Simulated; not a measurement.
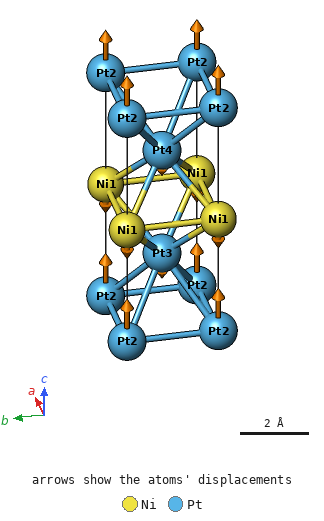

Phonons of solid NiPt3 (a generated structure), space group P4/mmm (No. 123), at the zone centre. The optical levels lie at 77 (×2), 87 (×2), 128, 152, 175 (×2), 232 cm⁻¹. One mode is drawn. Displacements are drawn as orange arrows; their common scale and sign are arbitrary. Style: ball-and-stick. Shown: the cell of the calculation, from a free direction.

Theory: DFT PBE, scalar-relativistic, plane waves, PAW. Settings: plane-wave cutoff 420 eV; k-point mesh 16 × 16 × 6; occupations gaussian; smearing width 0.2 eV; collinear spin.

The frequencies depend somewhat on the k-mesh and the smearing.

Question: Which of these frequencies is the drawn mode's?

Answer: The level at 152 cm⁻¹. This is the A₂u mode, optical level 4 of 6, counted from below, infrared-active by symmetry. The Pt (1a) sublattice moves against the Ni and Pt (2h) sublattices, along c; the kinetic energy is shared as Pt 93 %, Ni 7 %. In this calculation the crystal has no gap, so free carriers would screen its infrared response.

The PBE phonon run behind this took 23 min of wall time on one thread of Intel Xeon 6975P-C (Granite Rapids), with a peak memory of 2 GiB. Launch command: `dft run input.yaml --threads 1 --pin off --max-ram 2560MiB --backend cpu --events-out ev --progress --plain --runs-dir out`. The host was shared, and the program was a development build.
